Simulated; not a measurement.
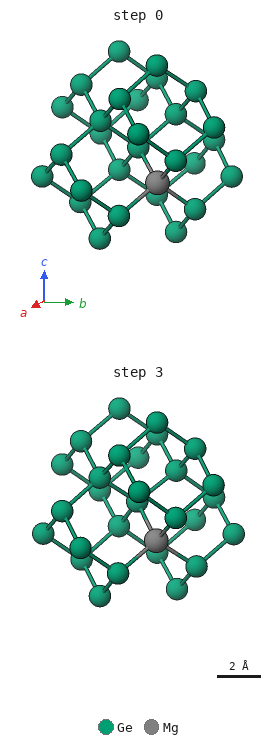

The structure of a defect cell of composition Ge₆₃Mg (cell charge −1) before (top) and after (bottom) a relaxation, at one scale.

The picture is a ball-and-stick view of the atoms within 5.0 Å of the atom that moves most (axes of the cell of the calculation (origin shifted)), seen slightly off an axis.

All numbers below come from DFT, PBEsol, PAW, plane waves. (plane-wave cutoff 420 eV; k-point mesh 1 × 1 × 1; mesh shifted by (0.25, 0.25, 0.25); collinear spin; atoms relaxed in a fixed cell; force threshold 0.03 eV/Å; at most 80 steps)

### What changed between the two?

The atom that moves furthest is a Ge atom (0.15 Å roughly along [−1 −1 2]). By element the largest moves are Ge 0.15 Å, Mg 0.13 Å. The cell doesn't change. Among the contacts that change: Ge–Mg 2.404 → 2.516 Å, Ge–Mg 2.467 → 2.552 Å, Ge–Ge 2.541 → 2.466 Å, Ge–Ge 2.508 → 2.435 Å. Among the angles between lasting bonds that change: Ge–Ge–Mg 110.9° → 104.4°, Ge–Ge–Ge 108.4° → 113.1°, Ge–Mg–Ge 108.2° → 111.9°. After 3 geometry steps the energy has fallen by 0.616 eV per cell of the calculation. Largest force component: 0.79 eV/Å at the start, 0.024 eV/Å at the end. The run took 14 s on 1 × NVIDIA GB300 Max-Q with 8 threads of Arm Neoverse-V2, peak memory 2.4 GiB.

Limits of the set-up: the cell is charged, on a uniform background, and energies carry no finite-size correction.
